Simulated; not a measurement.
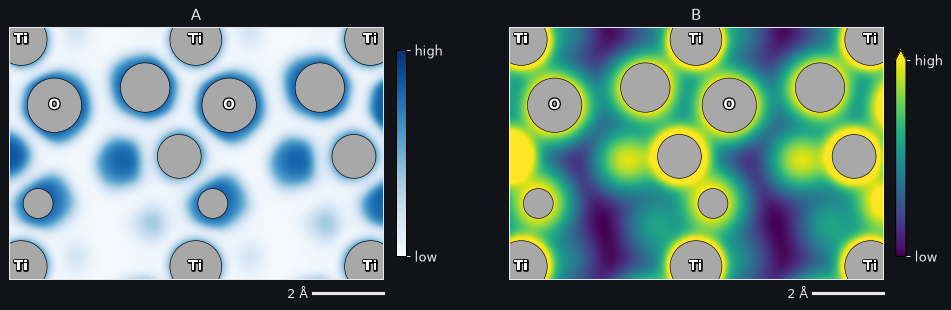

HfTiO4: 2 fields on the (101̄) plane of the conventional cell, with unlabelled colour scales. Grey discs cover the atomic cores.

Space group P2₁; a cell that goes back to a database of computed crystals (as listed there, or changed since), not necessarily the ambient phase; started from the monoclinic host prototype, which need not be the ambient phase; computed without spin polarisation.

Theory: DFT, r2SCAN, plane waves, PAW.

### Which field does each panel show? The fields are: electron localisation function and valence pseudo-density.

Panel A: electron localisation function. Panel B: valence pseudo-density.

Timing: the r2SCAN single point behind this (12 atoms in its input) needed 31 s of wall time on one NVIDIA H100 GPU, with 2 threads of AMD EPYC 7R13 (Zen 3). The machine was shared, so the time is rough. The program was a development build.
